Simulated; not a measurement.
This input was run:

```
crystal:
  lattice:
    - [0.0, 2.7391716, 2.7391716]
    - [2.7391716, 0.0, 2.7391716]
    - [2.7391716, 2.7391716, 0.0]
  atoms:
    - { symbol: Zr, position: [0.5, 0.5, 0.5] }
    - { symbol: Ge, position: [0.0, 0.0, 0.0] }
basis:
  ecutwfc: 420
kpoints:
  mp_grid: { grid: [18, 18, 18] }
  band_path:
    path:
      - [[0.0, 0.0, 0.0], [0.5, 0.0, 0.5], [0.625, 0.25, 0.625]]
      - [[0.375, 0.375, 0.75], [0.0, 0.0, 0.0], [0.5, 0.5, 0.5], [0.5, 0.25, 0.75], [0.5, 0.0, 0.5]]
    npoints: 14
hamiltonian:
  xc: pbesol
scf:
  occupations: { method: gaussian, width: 0.1 }
  n_extra_bands: 6
output:
  forces: true
  stress: true
  eigenvalues: true
  populations: true
  dos: { projected: true, de: 0.02, nscf_kmesh: { grid: [22, 22, 22] } }
  bader: true
  write_density: true
  write_potential: true
  elf: true
  volumetric_format: npy
```

Run as:
```bash
dft run input.yaml --threads 1 --pin off --max-ram 3072MiB --backend cpu --events-out ev --progress --plain --runs-dir out
```

Predict the main features of the density of states.

It is a metal. The density of states at the Fermi level isn't well fixed here: it changes fast, and within 0.3 eV it runs from 0.38 to 0.86 per eV and cell. By projected weight, the states within 0.3 eV of the Fermi level are Zr 4d (60 %) and Ge 4p (40 %). Over the range shown, the centre of the Zr 4d weight lies 0.8 eV above the Fermi level, and about 30 % of the shell is filled. The tallest peak in the window is at 3.0 eV; by projected weight it is Zr 4d (75 %) and Ge 4p (15 %).

The structure is an invented one, so it need not be a known or stable phase.

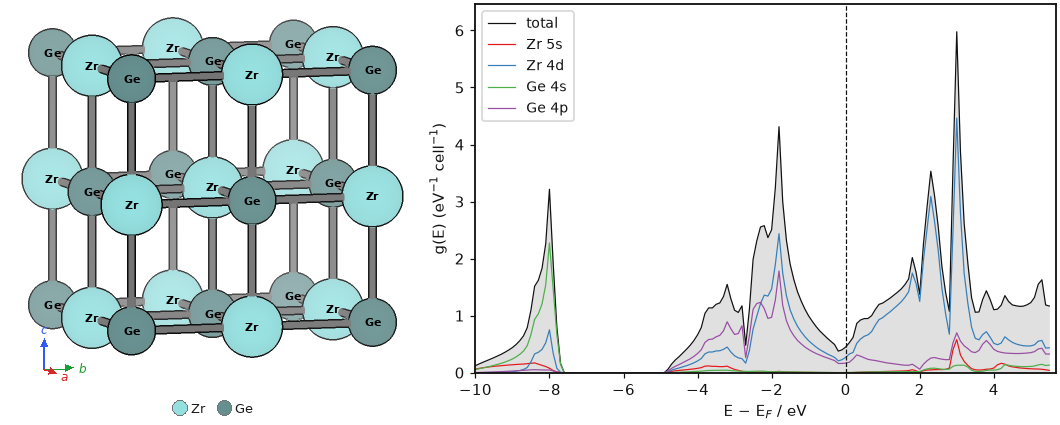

Density of states, beside the structure. Energies are counted from the Fermi level. The partial curves are projected on Löwdin-orthogonalised atomic shells.

The PBEsol single point behind this (2 atoms in its input) took 26 s (wall time) on one thread of Arm Neoverse V2, with a peak memory of 0.43 GiB. The host was shared, and the program was a development build.
